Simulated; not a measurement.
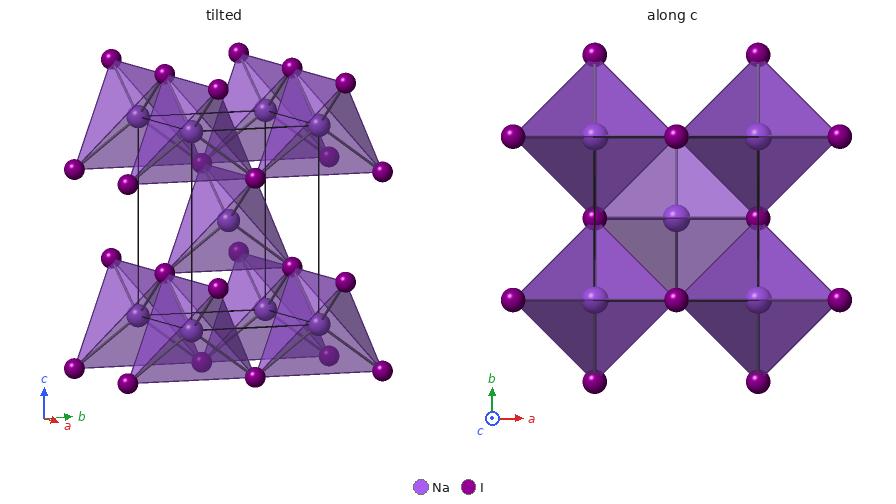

Polyhedral model, viewed slightly off an axis and along the c axis. One conventional unit cell is framed, with atoms on its boundary repeated. Some neighbours outside the box are added.

NaI, space group I-4m2 (No. 119), a = 5.011 Å, b = 5.011 Å, c = 7.274 Å, α = 90.00°, β = 90.00°, γ = 90.00°. The initial geometry was a structure type filled with these elements by a generator (whether the compound takes this form wasn't checked). The cell was then strained or its atoms displaced on purpose. The program was used for an electronic-structure calculation on it.

This one geometry was computed with an electronic-structure code (DFT, plane waves, PAW) at three levels of theory: PBE, r2SCAN and HSE06. It was relaxed with r2SCAN and then strained.

> How does the band gap change with the level of theory?

PBE: a gap of 3.77 eV, direct; r2SCAN: a gap of 4.36 eV, direct; HSE06: a gap of 4.75 eV, direct.

> Collect the results in a table.

| level | cutoff (eV) | k-mesh of the run's cell | gap (eV) | pressure (GPa) |
| --- | --- | --- | --- | --- |
| PBE | 420 | 6×6×6 | 3.77 | 0.1 |
| r2SCAN | 500 | 6×6×6 | 4.36 | -0.3 |
| HSE06 | 420 | 4×4×4 | 4.75 | -0.1 |

Gaps are taken on the k-mesh or band path of each run.

Wall time of the runs with 2 atoms in the input: PBE single point, 1.7 s; r2SCAN single point, 3.8 s; HSE06 single point, 24 s. They ran on 4 threads (processor not recorded). Each time covers all that its run computed. The program was a development build.
